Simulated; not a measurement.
A periodic structure is given below.

```cif
data_structure
_symmetry_space_group_name_H-M 'P 1'
_symmetry_Int_Tables_number 1
_cell_length_a 4.5759
_cell_length_b 4.5759
_cell_length_c 9.2545
_cell_angle_alpha 90.000
_cell_angle_beta 90.000
_cell_angle_gamma 90.000
_cell_volume 193.78
loop_
_atom_site_label
_atom_site_type_symbol
_atom_site_fract_x
_atom_site_fract_y
_atom_site_fract_z
_atom_site_occupancy
La1 La 0.50000 0.00000 0.27351 1
La2 La 0.02622 0.50000 0.72649 1
Te1 Te 0.50000 0.00000 0.63412 1
Te2 Te 0.00000 0.50000 0.36588 1
Te3 Te 0.00000 0.00000 0.00000 1
Te4 Te 0.50000 0.50000 0.00000 1
```

What does this file describe?

Answer. Its composition is LaTe2. Space group: Pm (No. 6). Lattice: primitive monoclinic. Content of the cell: 2 La, 4 Te (Z = 2). La is coordinated by nine Te at 3.27 to 3.49 Å. The bonds build a three-dimensional framework.

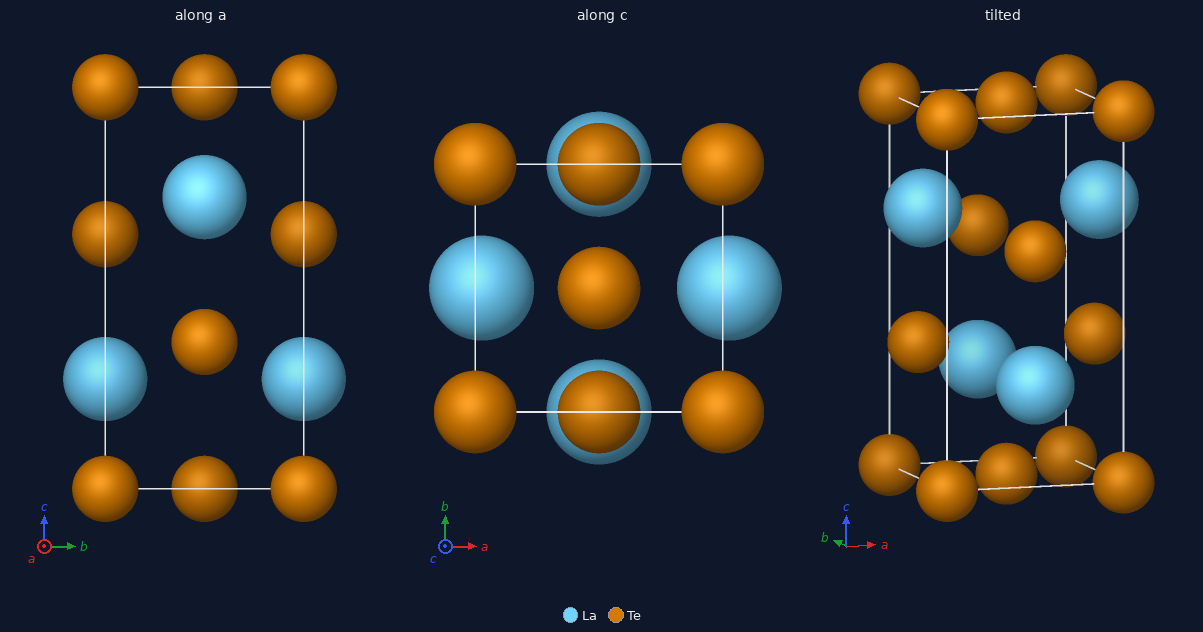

Spheres-only drawing of the structure, looking along the a axis, along the c axis and slightly off an axis. The parallelepiped is the conventional unit cell.

The cell started as a structure type known for this compound. The cell was then strained or its atoms displaced on purpose. It was run through an electronic-structure code as a DFT input.

The PBE single point behind this (6 atoms in its input) needed 7.2 s of wall time on 4 threads of Intel Xeon 6975P-C (Granite Rapids), with a peak memory of 0.83 GiB. The command was `dft run input.yaml --threads 4 --pin off --max-ram 8192MiB --backend cpu --events-out ev --progress --plain --runs-dir out`. The host was shared with other jobs. The program was a development build.
